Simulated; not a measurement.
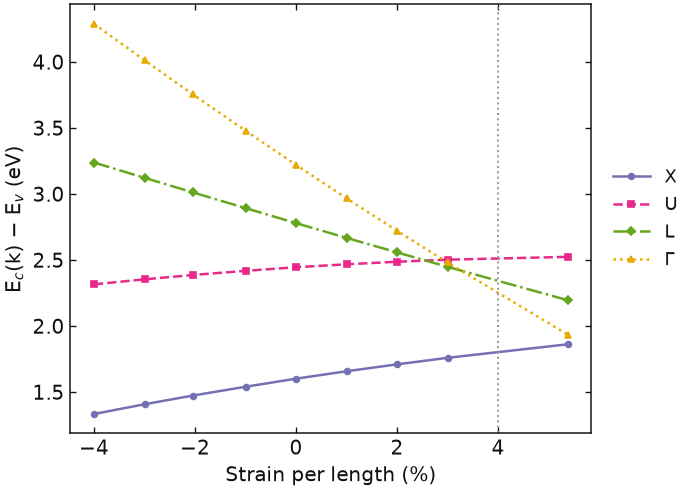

Lowest conduction level at each named k point, counted from the valence-band top at Γ. The names follow the standardised cell of this lattice; in reduced coordinates of the cell that was run, X is (−0.5, −0.5, 0), U is (−0.375, −0.375, 0.25) and L is (0, 0, 0.5). One run is left out (dotted line).

System: zincblende AlP, space group F-43m, 2 atoms in the primitive cell, relaxed with r2SCAN; unstrained, cubic a = 5.479 Å. All lengths are scaled by the strain listed; symmetry fixes the atoms. Points keep the names and reduced coordinates of the unstrained primitive cell. Method: PBE, built-in PAW set, no spin polarisation, no spin-orbit coupling, 8×8×8 k mesh, 420 eV cutoff, Fermi-Dirac smearing of 0.02 eV.

```
 strain  X (eV)  U (eV)  L (eV)  Γ (eV)
   −4 %    1.33    2.32    3.24    4.29
   −3 %    1.41    2.35    3.12    4.01
−2.04 %    1.47    2.39    3.01    3.75
   −1 %    1.54    2.42    2.89    3.48
    0 %    1.60    2.45    2.78    3.22
   +1 %    1.66    2.47    2.67    2.97
   +2 %    1.71    2.49    2.56    2.72
   +3 %    1.76    2.50    2.45    2.48
+5.38 %    1.86    2.52    2.20    1.94
```

Q: What does the missing run, at +4 %, give?

A: Fits through the other points give 1.81 eV at X (a parabola), 2.51 eV at U (a parabola), 2.34 eV at L (a straight line) and 2.25 eV at Γ (a parabola). The run itself gives 1.80, 2.51, 2.34 and 2.25 eV, within 0.01 eV of the estimates.

Q: How fast do the levels move with strain?

A: Straight lines through the points have slopes of +56 at X, +22 at U, −111 at L and −251 at Γ (meV for each 1 % of strain). The points bend away from straight lines by up to 0.04 eV, so these are means over the range.

LDA, GGA and most meta-GGA functionals understate gaps.

Cost: 10 timed runs behind this (PBE single point; inputs of 2 atoms) needed 0.6 to 2 s of wall time each (median 0.75 s), on 2 to 4 threads of AMD EPYC (Zen 3) or AMD EPYC 7R13 (Zen 3), where recorded. Launch command of the longest: `dft run input.yaml --threads 4 --pin off --max-ram 4608MiB --backend cpu --events-out ev --progress --plain --runs-dir out`. Some hosts were shared with other jobs. The program was a development build.
